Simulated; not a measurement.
System: Cs, space group Fm-3m (No. 225).

Structure:
```yaml
crystal:
  lattice:
    - [0.00000, 3.87623, 3.87623]
    - [3.87623, 0.00000, 3.87623]
    - [3.87623, 3.87623, 0.00000]
  atoms:
    - { symbol: Cs, position: [0.00000, 0.00000, 0.00000] }
```

One of the inputs:
```
crystal:
  lattice:
    - [0.0, 3.8238467354, 3.8238467354]
    - [3.8238467354, 0.0, 3.8238467354]
    - [3.8238467354, 3.8238467354, 0.0]
  atoms:
    - { symbol: Cs, position: [0.0, 0.0, 0.0] }
hamiltonian:
  xc: pbe
  pseudopotentials:
    kind: paw
    paw:
      Cs: "pseudopotentials/Cs.paw"
basis:
  ecutwfc: 420
  fft_grid_basis: typed
kpoints:
  mp_grid: { grid: [8, 8, 8], shift: [0, 0, 0] }
magnetization:
  spin_polarized: false
scf:
  occupations: { method: fermi_dirac, width: 0.1 }
  lower_state_search: "off"
output:
  stress: true
  write_density: true
  write_potential: true
  elf: true
  volumetric_format: npy
```

Launched with:
```bash
dft run input.yaml --threads 1 --pin off --max-ram 3584MiB --backend cpu --events-out ev --progress --plain --runs-dir out
```

Method: plane-wave DFT, scalar-relativistic PAW made under PBE with cores redone for the functional, no dispersion; the given relaxed cell is scaled uniformly, energy at zero smearing counts from the unscaled cell, pressure at the given Fermi-Dirac smearing is positive in compression. Level: PBE, no spin polarisation.

wave cutoff 420 eV; smearing width 0.1 eV; k mesh 8×8×8.

V(given) is 116.48 Å³/atom.

Describe the result: the energy change per atom and pressure against V/V(given). The V/V(given) takes the values 0.88, 0.92, 0.96, 1.00, 1.04, 1.08, 1.12.

A third-order Birch–Murnaghan fit gives V0 = 117.84 Å³/atom, B0 = 1.96 GPa and B′ = 3.5. The energy change per atom is 14.96 meV at V/V(given) 0.88 and 7.01 meV at 1.12; the lowest computed point is at V/V(given) 1.00 (0.00 meV). The pressure falls from 0.33 GPa at V/V(given) 0.88 to −0.17 GPa at 1.12, and changes sign near 1.01.

```json
{"V/V(given)": "0.88", "energy change per atom (meV)": "14.96", "pressure (GPa)": "0.33"}
{"V/V(given)": "0.92", "energy change per atom (meV)": "6.74", "pressure (GPa)": "0.21"}
{"V/V(given)": "0.96", "energy change per atom (meV)": "1.94", "pressure (GPa)": "0.11"}
{"V/V(given)": "1.00", "energy change per atom (meV)": "0.00", "pressure (GPa)": "0.02"}
{"V/V(given)": "1.04", "energy change per atom (meV)": "0.45", "pressure (GPa)": "-0.05"}
{"V/V(given)": "1.08", "energy change per atom (meV)": "2.90", "pressure (GPa)": "-0.11"}
{"V/V(given)": "1.12", "energy change per atom (meV)": "7.01", "pressure (GPa)": "-0.17"}
```

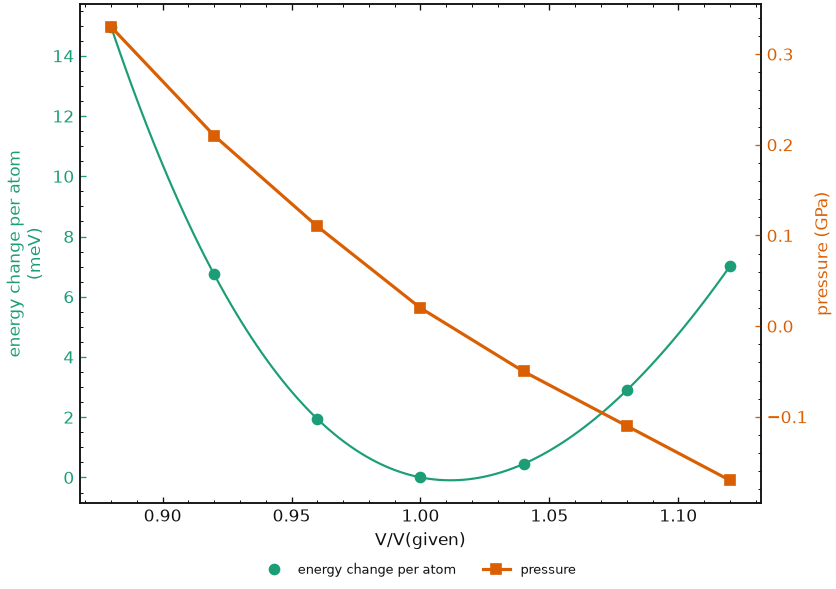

Timing: 7 timed runs behind this (PBE equation of state) took 3.7 to 6.2 s of wall time each (median 4.6 s), on one thread of Intel Xeon Platinum 8259CL (Skylake/Cascade Lake). The hosts were shared with other jobs. The program was a development build.
